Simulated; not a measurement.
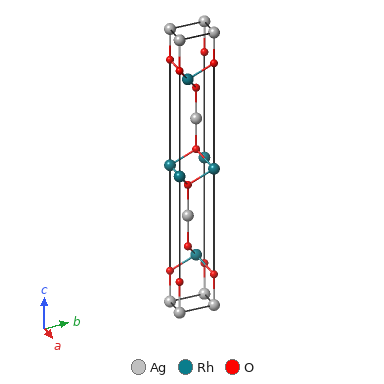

System: AgRhO₂, space group R-3m (No. 166) (cell built by us, not taken from a database). The picture shows the conventional cell.

The given structure:
```yaml
crystal:
  lattice:
    - [1.52674, 0.88146, 6.19208]
    - [-1.52674, 0.88146, 6.19208]
    - [0.00000, -1.76292, 6.19208]
  atoms:
    - { symbol: Ag, position: [0.00000, 0.00000, 0.00000] }
    - { symbol: Rh, position: [0.50000, 0.50000, 0.50000] }
    - { symbol: O, position: [0.11277, 0.11277, 0.11277] }
    - { symbol: O, position: [0.88723, 0.88723, 0.88723] }
```

Calculation: plane-wave density functional theory, PAW datasets, Gaussian smearing 0.05 eV: equation of state, the given cell scaled in volume with shape and atoms relaxed at each volume (as far as symmetry leaves them free); third-order Birch-Murnaghan fit. Level: PBEsol, no spin polarisation.

- PAW set: soft_2
- wave cutoff: 420 eV
- k mesh: 12×12×12

V(given) is 12.50 Å³/atom.

Predict the energy above the given cell and pressure against V/V(given). The V/V(given) takes the values 0.96, 0.98, 1.00, 1.02, 1.04.

A third-order Birch–Murnaghan fit gives V0 = 12.50 Å³/atom, B0 = 162 GPa and B′ = 4.3. The energy above the given cell is 10.89 meV/atom at V/V(given) 0.96 and 9.45 meV/atom at 1.04; the lowest computed point is at V/V(given) 1.00 (0.00 meV/atom), and no other minimum shows among the points. The pressure falls from 7.2 GPa at V/V(given) 0.96 to −5.9 GPa at 1.04, and changes sign near 1.00.

```tsv
V/V(given)	energy above the given cell (meV/atom)	pressure (GPa)
0.96	10.89	7.2
0.98	2.62	3.4
1.00	0.00	0.0
1.02	2.44	-3.1
1.04	9.45	-5.9
```

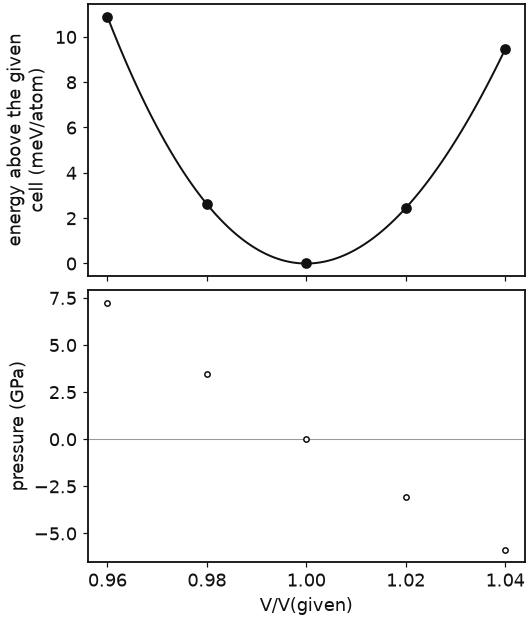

Wall times with 4 atoms in the input, where recorded: PBEsol fixed-volume relaxation (4 runs), 28 to 31 s each; PBEsol single point, 30 s. They ran on 4 threads (processor not recorded). This isn't a like-for-like benchmark. The program was a development build.
